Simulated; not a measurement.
Single-point calculation of MoS2

MoS2 (Fm-3m, 3 atoms in the cell), computed with DFT PBE+U+J, scalar-relativistic, plane waves, PAW, U = 6 eV, J = 0.7 eV on Mo atom 1 d, spin-polarised.

The structure was built on a prototype by a generator; it need not be a known phase. It belongs to a series of runs on one base structure; here: from atoms, default search. Figures and captions count atoms from 1; the log counts them from 0 in places.

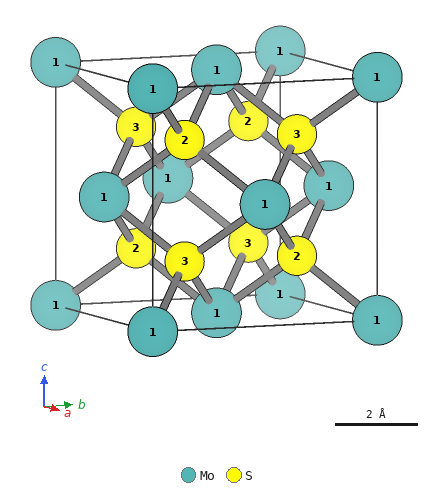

Figure 1. The structure (ball-and-stick view of the cell 4 times as large as that of the calculation, set on its symmetry axes, seen slightly off an axis; atoms are numbered from 1 in the order of the input).

The input
```yaml
crystal:
  lattice:
    - [0.0, 2.99595142, 2.99595142]
    - [2.99595142, 0.0, 2.99595142]
    - [2.99595142, 2.99595142, 0.0]
  atoms:
    - { symbol: Mo, position: [0.0, 0.0, 0.0], spin: 2.0 }
    - { symbol: S, position: [0.25, 0.25, 0.25] }
    - { symbol: S, position: [0.75, 0.75, 0.75] }
basis:
  ecutwfc: 420
  ecutrho_ratio: 4
kpoints:
  mp_grid: { grid: [6, 6, 6] }
hamiltonian:
  xc: pbe
  hubbard: { sites: [{ site: 0, l: d, u: 6.0, j: 0.7 }] }
scf:
  occupations: { method: gaussian, width: 0.05 }
output:
  forces: true
  stress: true
  eigenvalues: true
  populations: true
  hubbard: { sites: [{ site: 0, l: d }] }
  write_density: true
  write_potential: true
  elf: true
  volumetric_format: npy
magnetization:
  spin_polarized: true
```

Machine: 2 threads of Arm Neoverse V1, 24 GiB of memory available, shared host.

Command:
```bash
dft run input.yaml --threads 2 --pin off --max-ram 3072MiB --backend cpu --events-out ev --progress --plain --runs-dir out
```

The program's output
```
Mo: projections on atomic orbitals take those of the free atom [Ar 3d10] 4s2 4p6 4d5 5s1, of charge +0.00 (hamiltonian.pseudopotentials.projection_atoms); the dataset's partial waves leave at most 6.0e-6 of an orbital's norm unspanned inside its sphere
S: projections on atomic orbitals take those of the free atom [Ne] 3s2 3p4, of charge +0.00 (hamiltonian.pseudopotentials.projection_atoms); the dataset's partial waves leave at most 1.6e-7 of an orbital's norm unspanned inside its sphere
Engine: dft, aarch64-unknown-linux-gnu
Pseudopotentials: kind: paw
Pseudopotential: Mo, paw, valence charge 14, recommended cutoff 420 eV (normal), Mo.paw
Pseudopotential: S, paw, valence charge 6, recommended cutoff 420 eV (normal), S.paw
Functional definition: PBE
  parameter kappa = 0.804
  parameter beta = 0.06672455060314922
  exchange = pbe_x(kappa = kappa, mu = beta*pi^2/3)
  correlation = pbe_c(beta = beta)
Crystal: 3 atoms, lattice volume = 53.782 Å³
Basis set: ecut = 420 eV, 1067 PW (Γ), exchange–correlation on 60×60×60 points (8 copies of the dense FFT grid, shifted against one another)
Bands: 18, of which v1, the nominal top of the filled ones, is band 13 counted from 1 (12 counted from 0)
Symmetry: 48 space group operations
Space group: Fm-3m (ITA 225), of the structure as read, at distance tolerance 3.8e-5 Å
Magnetic group: BNS 225.116 (UNI 1618), of the structure as read, at distance tolerance 3.8e-5 Å
k-points: 16 of 216
Non-local potential: Mo, projectors of the file, l = 0: 3, l = 1: 2, l = 2: 2, l = 3: 1
Non-local potential: S, projectors of the file, l = 0: 2, l = 1: 2, l = 2: 2
PAW form: soft (Blöchl's): semilocal exchange-correlation on the pseudo side does not see the compensation charge
PAW one-centre angular grid: Mo, 590 points (default); XC on 64 Gauss nodes
PAW one-centre angular grid: S, 110 points (default); XC on 64 Gauss nodes
Initial density: superposition of atomic densities (chi_scale 0.1, normalization cell)
Starting moments: Σ|m| = 2 μB on 1 of 3 sites
Initial wavefunctions: pseudopotential atomic-orbital guess
Functional: x = pbe(κ = 0.804, μ = 0.2195149727645171), c = pbe(β = 0.06672455060314922)
SCF iter   1: F=—  HF=-6756.787003 eV  |F-HF|=—  |Δ(HF+E_count)|=         —  Δρ=5.94e-2 (↑5.94e-2 ↓4.91e-2)  dr2=8.16e0  dr2_m=4.13e-1  M=2.000 μB ∫|m|=2.567 μB  β_m=0.30  ethr=3.10e-3  ⟨swp⟩=5.6  Hψ=3043  notcnv=0
preconditioner: auto → none  [insulator: Δε(μ)=0.792 eV  Ē_g=9.414 eV  σ=0.050 eV  W_gap=1.00  n_scr=14 (ndim 8)  ℏωp=21.5 eV  f_vac=0.000  D(μ)=0.00/eV (n_scr^D=0)  ε∞_Penn≈6.2]
SCF iter   2: F=—  HF=-6755.921998 eV  |F-HF|=—  |Δ(HF+E_count)|=   8.65e-1  Δρ=3.02e-2 (↑3.02e-2 ↓2.66e-2)  dr2=1.11e0  dr2_m=2.11e-1  M=2.139 μB ∫|m|=3.027 μB  β_m=1.00  ethr=3.10e-3  ⟨swp⟩=3.0  Hψ=1548  notcnv=0  defer=17
SCF iter   3: F=—  HF=-6756.249510 eV  |F-HF|=—  |Δ(HF+E_count)|=   3.28e-1  Δρ=1.13e-2 (↑1.13e-2 ↓1.07e-2)  dr2=1.33e-1  dr2_m=8.84e-3  M=2.042 μB ∫|m|=3.219 μB  β_m=1.00  ethr=3.10e-3  ⟨swp⟩=2.5  Hψ=1116  notcnv=0  defer=17
SCF iter   4: F=—  HF=-6756.379646 eV  |F-HF|=—  |Δ(HF+E_count)|=   1.30e-1  Δρ=4.46e-3 (↑4.46e-3 ↓1.95e-3)  dr2=3.45e-2  dr2_m=1.27e-3  M=2.076 μB ∫|m|=3.310 μB  β_m=1.00  ethr=5.13e-4  ⟨swp⟩=2.5  Hψ=1039  notcnv=0  defer=17
SCF iter   5: F=—  HF=-6756.435672 eV  |F-HF|=—  |Δ(HF+E_count)|=   5.60e-2  Δρ=1.50e-3 (↑1.50e-3 ↓8.38e-4)  dr2=1.39e-3  dr2_m=4.73e-4  M=2.030 μB ∫|m|=3.301 μB  β_m=0.30  ethr=1.33e-4  ⟨swp⟩=2.2  Hψ=922  notcnv=0  defer=17
SCF iter   6: F=—  HF=-6756.470559 eV  |F-HF|=—  |Δ(HF+E_count)|=   3.49e-2  Δρ=9.33e-4 (↑9.33e-4 ↓8.65e-4)  dr2=4.75e-5  dr2_m=3.68e-4  M=2.029 μB ∫|m|=3.287 μB  β_m=0.30  ethr=5.36e-6  ⟨swp⟩=2.2  Hψ=850  notcnv=0  defer=17
Mixer restart at iter 6: flushing history
spin-set hold released at iteration 6 (site moments contracting): the magnetisation degrees of freedom join the quasi-Newton model from the next iteration; the mixer history was flushed
SCF iter   7: F=—  HF=-6756.489608 eV  |F-HF|=—  |Δ(HF+E_count)|=   1.90e-2  Δρ=1.26e-3 (↑1.26e-3 ↓7.44e-4)  dr2=2.50e-4  dr2_m=4.78e-4  M=2.028 μB ∫|m|=3.267 μB  β_m=0.65  ethr=1.83e-7  ⟨swp⟩=2.3  Hψ=1038  notcnv=0  defer=17
SCF iter   8: F=—  HF=-6756.517172 eV  |F-HF|=—  |Δ(HF+E_count)|=   2.76e-2  Δρ=2.35e-3 (↑1.20e-3 ↓2.35e-3)  dr2=1.18e-2  dr2_m=3.17e-4  M=2.028 μB ∫|m|=3.193 μB  β_m=0.50  ethr=1.83e-7  ⟨swp⟩=3.5  Hψ=1545  notcnv=0  defer=17
SCF iter   9: F=—  HF=-6756.515357 eV  |F-HF|=—  |Δ(HF+E_count)|=   1.81e-3  Δρ=1.42e-3 (↑1.42e-3 ↓8.24e-4)  dr2=3.46e-4  dr2_m=6.15e-4  M=2.027 μB ∫|m|=3.172 μB  β_m=0.75  ethr=1.83e-7  ⟨swp⟩=3.2  Hψ=1517  notcnv=0  defer=17
SCF iter  10: F=—  HF=-6756.518556 eV  |F-HF|=—  |Δ(HF+E_count)|=   3.20e-3  Δρ=5.86e-4 (↑5.86e-4 ↓3.98e-4)  dr2=4.01e-5  dr2_m=1.18e-4  M=2.024 μB ∫|m|=3.078 μB  β_m=0.87  ethr=1.83e-7  ⟨swp⟩=3.3  Hψ=1297  notcnv=0  defer=17
SCF iter  11: F=—  HF=-6756.519419 eV  |F-HF|=—  |Δ(HF+E_count)|=   8.63e-4  Δρ=1.81e-4 (↑1.81e-4 ↓8.72e-5)  dr2=1.02e-5  dr2_m=8.28e-6  M=2.021 μB ∫|m|=3.005 μB  β_m=0.88  ethr=1.54e-7  ⟨swp⟩=3.2  Hψ=1138  notcnv=0  defer=17
SCF iter  12: F=—  HF=-6756.519473 eV  |F-HF|=—  |Δ(HF+E_count)|=   5.35e-5  Δρ=8.39e-5 (↑8.39e-5 ↓2.14e-5)  dr2=5.41e-6  dr2_m=1.14e-6  M=2.020 μB ∫|m|=2.985 μB  β_m=0.86  ethr=3.93e-8  ⟨swp⟩=2.2  Hψ=1008  notcnv=0  defer=17
SCF iter  13: F=—  HF=-6756.519479 eV  |F-HF|=—  |Δ(HF+E_count)|=   6.58e-6  Δρ=2.79e-5 (↑2.79e-5 ↓6.69e-6)  dr2=7.96e-7  dr2_m=1.01e-7  M=2.019 μB ∫|m|=2.975 μB  β_m=0.93  ethr=2.08e-8  ⟨swp⟩=2.1  Hψ=967  notcnv=0  defer=17
SCF iter  14: F=-6756.519480 eV  HF=-6756.519480 eV  |F-HF|=2.47e-9  |Δ(HF+E_count)|=   1.75e-7  Δρ=1.83e-6 (↑1.66e-6 ↓1.83e-6)  dr2=1.03e-10  dr2_m=1.47e-9  M=2.019 μB ∫|m|=2.974 μB  ethr=3.85e-10  ⟨swp⟩=9.2  Hψ=3989  notcnv=0
SCF 1 converged in 14 iterations: F = -6756.519480 eV  dr2 = 1.03e-10
  greatest PAW one-centre occupation: 0.998 electrons in one spin orbital (limit 2), on the Mo atom at site 0 (counted from 0), in its partial waves of l = 0
Symmetry: 16 space group operations
k-points: 30 of 216
Initial density: read from a saved state, or passed on in memory by an earlier SCF of this step, an earlier step, the calling program or the single point that the run made first
Starting moments: Σ|m| = 2 μB on 1 of 3 sites; this step starts from the density that it was given
Initial wavefunctions: those read from a saved state, or passed on in memory by an earlier step or the calling program
iter 1 solved again at ethr=1.00e-12 eV; its pass at ethr=3.85e-6 eV (dr2=1.03e-10 eV) is discarded
SCF iter   1: F=—  HF=-6756.519480 eV  |F-HF|=—  |Δ(HF+E_count)|=         —  Δρ=1.83e-6 (↑1.66e-6 ↓1.83e-6)  dr2=1.03e-10  dr2_m=1.47e-9  M=2.019 μB ∫|m|=2.974 μB  ethr=1.00e-12  ⟨swp⟩=1.0  Hψ=6583  notcnv=0
preconditioner: auto → Kerker (q_TF=auto, 2.417 Å⁻¹)  [metal: Δε(μ)=0.020 eV  Ē_g=9.125 eV  σ=0.050 eV  W_gap=0.22  n_scr=14 (ndim 8)  ℏωp=21.5 eV  f_vac=0.026  D(μ)=1.44/eV (n_scr^D=14)]
spin=Collinear: Kerker preconditioning applied to the charge; magnetization (m = ρ↑ − ρ↓) channel mixes plain (no charge-response kernel on spin).
SCF iter   2: F=—  HF=-6756.519566 eV  |F-HF|=—  |Δ(HF+E_count)|=   8.60e-5  Δρ=1.07e-4 (↑6.07e-5 ↓1.07e-4)  dr2=4.70e-6  dr2_m=1.75e-6  M=2.019 μB ∫|m|=2.972 μB  ethr=3.85e-6  ⟨swp⟩=1.0  Hψ=4909  notcnv=0
preconditioner: auto → none  [insulator: Δε(μ)=0.080 eV  Ē_g=9.128 eV  σ=0.050 eV  W_gap=0.65  n_scr=14 (ndim 8)  ℏωp=21.5 eV  f_vac=0.026  D(μ)=1.28/eV (n_scr^D=8)  ε∞_Penn≈6.5]
SCF iter   3: F=—  HF=-6756.519602 eV  |F-HF|=—  |Δ(HF+E_count)|=   3.59e-5  Δρ=1.79e-5 (↑1.79e-5 ↓1.11e-5)  dr2=2.18e-7  dr2_m=5.41e-8  M=2.020 μB ∫|m|=2.970 μB  ethr=2.79e-8  ⟨swp⟩=1.0  Hψ=3180  notcnv=0
SCF iter   4: F=-6756.519603 eV  HF=-6756.519603 eV  |F-HF|=3.39e-10  |Δ(HF+E_count)|=   1.03e-6  Δρ=3.00e-6 (↑3.00e-6 ↓1.75e-6)  dr2=4.21e-9  dr2_m=1.19e-9  M=2.020 μB ∫|m|=2.968 μB  ethr=3.85e-10  ⟨swp⟩=1.1  Hψ=3002  notcnv=0
SCF iter   5: F=-6756.519603 eV  HF=-6756.519603 eV  |F-HF|=3.41e-10  |Δ(HF+E_count)|=  1.47e-10  Δρ=2.99e-6 (↑2.99e-6 ↓1.79e-6)  dr2=4.23e-9  dr2_m=1.18e-9  M=2.020 μB ∫|m|=2.968 μB  ethr=1.62e-11  ⟨swp⟩=1.0  Hψ=3860  notcnv=0
SCF 2 converged in 5 iterations: F = -6756.519603 eV  dr2 = 4.23e-9
an SCF along what the orbitals of the run's state read of its open shells (or to have them read: on a GPU, or by another smearing), with 32 of the crystal's symmetry operations given up (30 k-points in place of 16), reached no lower state that the run goes on to. This is no proof of a minimum
Symmetry: 12 space group operations
k-points: 32 of 216
iter 1 solved again at ethr=1.00e-12 eV; its pass at ethr=3.85e-6 eV (dr2=1.03e-10 eV) is discarded
SCF iter   1: F=—  HF=-6756.519480 eV  |F-HF|=—  |Δ(HF+E_count)|=         —  Δρ=1.83e-6 (↑1.66e-6 ↓1.83e-6)  dr2=1.03e-10  dr2_m=1.47e-9  M=2.019 μB ∫|m|=2.974 μB  ethr=1.00e-12  ⟨swp⟩=1.0  Hψ=7057  notcnv=0
spin=Collinear: Kerker preconditioning applied to the charge; magnetization (m = ρ↑ − ρ↓) channel mixes plain (no charge-response kernel on spin).
SCF iter   2: F=—  HF=-6756.519484 eV  |F-HF|=—  |Δ(HF+E_count)|=   4.34e-6  Δρ=1.39e-4 (↑1.39e-4 ↓8.31e-5)  dr2=4.71e-5  dr2_m=6.61e-7  M=2.019 μB ∫|m|=2.972 μB  ethr=3.85e-6  ⟨swp⟩=1.0  Hψ=5176  notcnv=0
SCF iter   3: F=—  HF=-6756.519479 eV  |F-HF|=—  |Δ(HF+E_count)|=   4.85e-6  Δρ=2.07e-5 (↑2.07e-5 ↓1.32e-5)  dr2=8.28e-7  dr2_m=3.86e-8  M=2.019 μB ∫|m|=2.974 μB  ethr=2.07e-7  ⟨swp⟩=1.0  Hψ=2560  notcnv=0
SCF iter   4: F=-6756.519480 eV  HF=-6756.519480 eV  |F-HF|=1.40e-9  |Δ(HF+E_count)|=   5.19e-7  Δρ=1.15e-6 (↑1.15e-6 ↓7.98e-7)  dr2=2.28e-9  dr2_m=9.78e-11  M=2.019 μB ∫|m|=2.974 μB  ethr=3.85e-10  ⟨swp⟩=1.0  Hψ=2560  notcnv=0
an SCF along what the orbitals of the run's state read of its open shells (or to have them read: on a GPU, or by another smearing), with 36 of the crystal's symmetry operations given up (32 k-points in place of 16), reached no lower state that the run goes on to. This is no proof of a minimum
SCF converged after 14 iterations
Magnetization: 2.0194 μB (14.0097 up, 11.9903 down)
Absolute magnetization: 2.9731 μB (∫|ρ↑−ρ↓|, with the PAW one-centre terms)
Spin contamination: 0.1899 ħ² per cell (⟨S²⟩ above its minimum at these occupations)
Per-site moments (μB) at R_I (Å): [(1.892375967008386, 1.0702601407674257), (-0.21250524603612847, 1.070260140767426), (-0.2125052460361285, 1.0702601407674257)]
Free energy (F): -6756.519480 eV
Harris-Foulkes:  -6756.519480 eV  (|F-HF|=2.47e-9)
Internal energy: -6756.517684 eV  (E = F + TS)
E sigma→0 (E₀):  -6756.518582 eV
Entropy (-TS):   -0.001796 eV (-0.599 meV/atom)
Fermi energy:    11.820199 eV
--- Per-component energies (eV) ---
  E_band       = -149.269143
  E_kinetic    = 654.970875
  E_local      = -1441.623060  (includes V_loc(G=0)·N_el)
  E_nonlocal   = 201.220045
  E_hartree    = 499.462965
  E_xc         = -377.834928
  E_vxc        = -403.998571  (∫ρ·V_xc dr)
  E_hubbard    = 3.945322  (on-site DFT+U / exact-exchange correction)
  E_vhub       = -4.734311  (the Hubbard potential's part of the band-sum identity)
  E_paw        = -4402.163709  (= ΣΔE_a)
  E_vpaw       = -154.029779  (= ΣTr[D̂ρ^β])
  E_aug_tail   = 0.000046  (compensation charges beyond the density's cutoff)
  E_ewald      = -1894.495239
  E_smearing   = -0.001796  (= −TS)
  E_closure    = -0.000000  (closes the sum)
  Σ components = -6756.519480   (vs F -6756.519480, Δ=0.00e0)
--- DFT+U+J on-site energies (Liechtenstein; fll double counting; per corrected site; eV) ---
  site 0 (l=d): U=6.0000  J=0.7000  Tr N=4.7641  E_int=54.350258  E_dc=50.404937  E_U=3.945322
--- Forces (eV/Å), atoms counted from 1 ---
  atom   1  Mo    -0.00000000     0.00000000     0.00000000
  atom   2  S      0.00000000    -0.00000000     0.00000000
  atom   3  S     -0.00000000    -0.00000000     0.00000000
  max |Σ_I F_I| component: 7.40e-17 eV/Å
--- Stress (GPa, compression-positive) ---
        4.187659       0.000000      -0.000000
       -0.000000       4.187659      -0.000000
       -0.000000       0.000000       4.187659
  P = ⅓ Tr σ = 4.1877 GPa (41.877 kbar)
--- Band table (eV; the first three rows and the last of 32) ---
  k-point 0 ↑: bands = ["-51.1065", "-25.2290", "-25.2290", "-25.2290", "-3.7100", "0.5396", "5.1873", "5.1873", "5.1873", "6.3311", "6.3311", "10.7043", "10.7043", "10.7043", "14.2873", "14.2873", "14.2873", "15.8850"]
  k-point 1 ↑: bands = ["-51.1063", "-25.2353", "-25.2299", "-25.2299", "-3.4512", "0.0250", "5.3384", "5.3384", "6.0168", "6.2480", "6.2480", "9.7091", "10.5109", "10.5109", "12.9121", "13.8498", "13.8498", "16.8556"]
  k-point 2 ↑: bands = ["-51.1059", "-25.2479", "-25.2318", "-25.2318", "-2.7759", "-0.8884", "5.3199", "5.3199", "6.7252", "6.7252", "7.5166", "8.0831", "9.5144", "9.5144", "11.8379", "13.7735", "13.7735", "17.7217"]
  k-point 15 ↓: bands = ["-49.6565", "-23.6406", "-23.6307", "-23.6259", "-1.9626", "-1.5482", "4.8408", "5.7787", "6.9994", "8.4808", "9.3208", "11.5882", "13.4582", "13.8975", "13.9096", "14.7439", "14.9940", "17.7107"]
Occupation matrices written to [file]
--- Löwdin populations: 3 sites ---
  site symbol       q [e]    m [muB]
     0     Mo     13.3029     2.5472
     1      S      6.2662    -0.2868
     2      S      6.2662    -0.2868
  spilling = 0.006333 (of n_electrons = 26.000000)
--- Occupation matrices: 1 shell (run DFT+U table (all-electron-ortho-atomic); ε = 6.92e-4) ---
  Mo0 d_4D: site group Oh (m-3m)
  Mo0 d_4D up     Tr n = 3.6294  λ = 0.558 0.558 0.558 0.978 0.978  [3× xz 0.33 (T2g 1.00) T2g(1.00) | 2× z2 0.50 (Eg 1.00) Eg(1.00)]
  Mo0 d_4D dn     Tr n = 1.1347  λ = 0.052 0.052 0.344 0.344 0.344  [2× z2 0.50 (Eg 1.00) Eg(1.00) | 3× xz 0.33 (T2g 1.00) T2g(1.00)]
  Tr n, λ and their labels are of the run-group-symmetrised matrices; stabiliser: 48 of 96 elements of G0×{1,Θ} (closed), max defect 2.0e-15 at τ = 1.5e-4
```

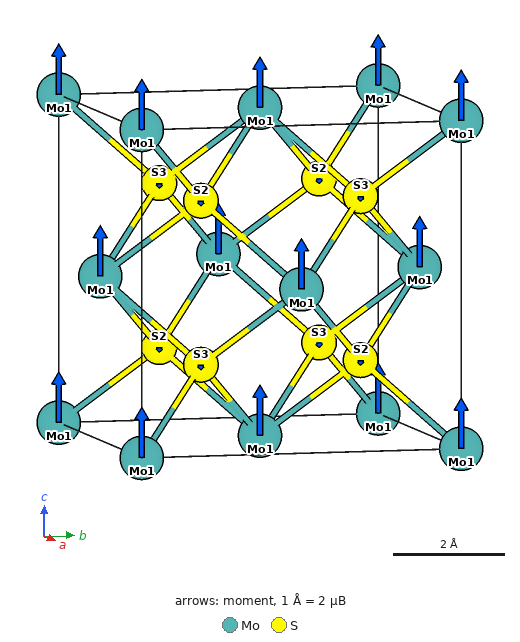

Figure 2. Magnetic moments of the sites as blue arrows (ball-and-stick view of the cell 4 times as large as that of the calculation, set on its symmetry axes, seen slightly off an axis; atoms are numbered from 1 in the order of the input); small moments hardly show. The run is collinear, so the axis drawn is arbitrary. Site moments: Mo1 (1.89 μB); S2, S3 (−0.21 μB). They are counted near the atoms and needn't add up to the moment of the cell.

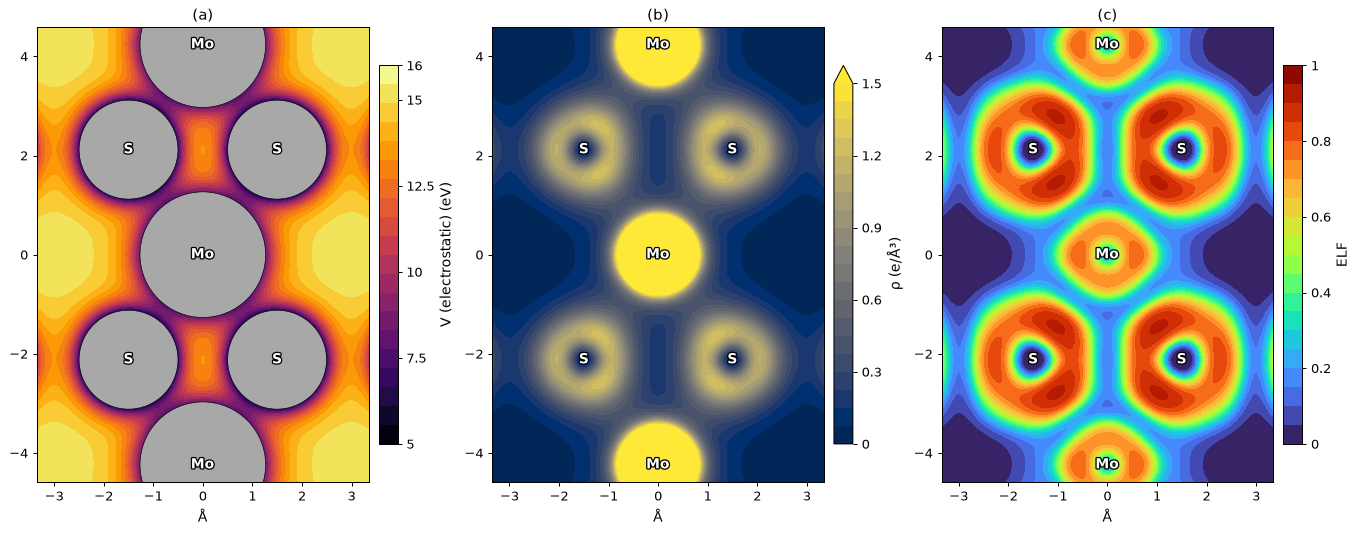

Figure 3. (a) electrostatic potential energy of an electron; (b) valence pseudo-density; (c) ELF on the (011) plane of the conventional cell. Grey discs, where drawn, cover atomic cores. The section cuts through Mo and S sites. Mo–S (2.59 Å): ρ is about 0.43 e/Å³ halfway; the ELF is about 0.45 at the midpoint. Away from the nuclei the density in this plane falls to 0.01 e/Å³ at its lowest. The strong features right at Mo lie inside the PAW spheres (semicore, d or f shells) and say nothing about bonding. Outside the cores the potential energy rises away from the atoms and is highest about 2.6 Å from the nearest atoms; outside the discs it spans about 9 eV, and its zero is arbitrary. The plotted fields are those of the smooth pseudo-waves, so they aren't physical inside the PAW spheres.

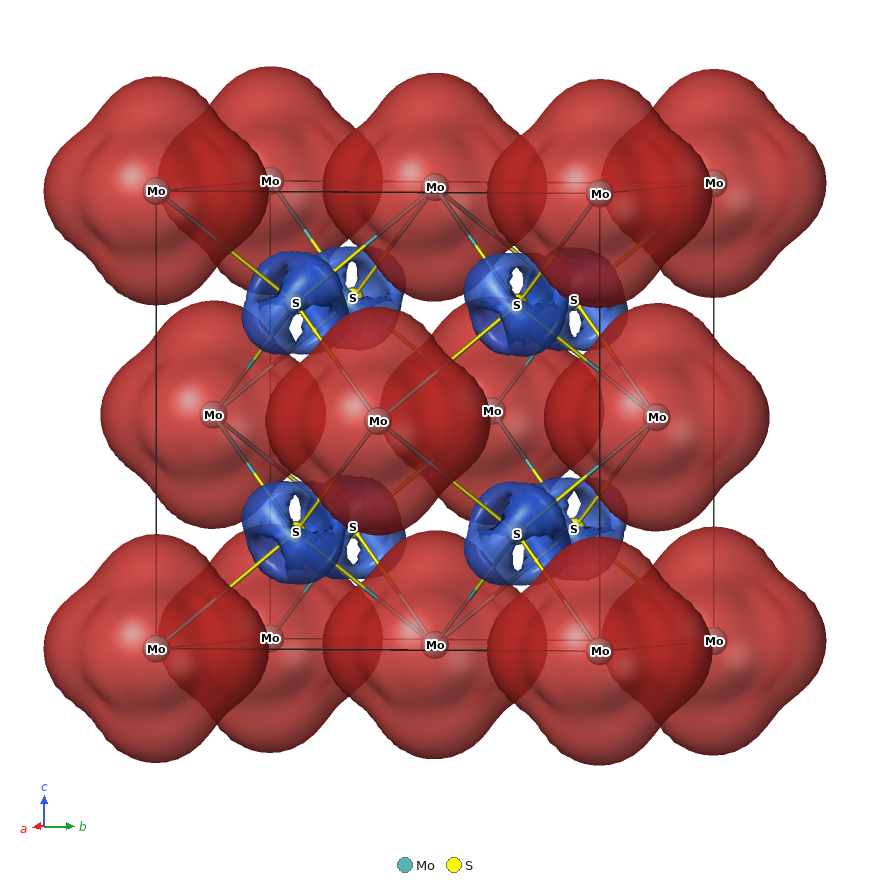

Figure 4. Isosurfaces of the spin density at +0.06 (red) and −0.06 e/Å³ (blue), seen at an oblique angle. Sticks mark near contacts. The outline is the cell set on symmetry axes. The cell of the calculation (3 atoms) carries 2.0 μB net.

Results in brief

- outcome: converged
- space group (tolerance 0.01 Å): Fm-3m (225)
- electrons treated: 26
- free energy: −6756.5195 eV
- Fermi energy: 11.820 eV
- gap on the k-point mesh: none (metallic)
- net moment of the cell: 2.02 μB
- integrated absolute moment: 2.97 μB
- pressure: 4.19 GPa
- largest force (length of the vector): under 0.001 eV/Å
- wall time: 16 s (CPU time 31 s)
- peak memory: 0.45 GiB
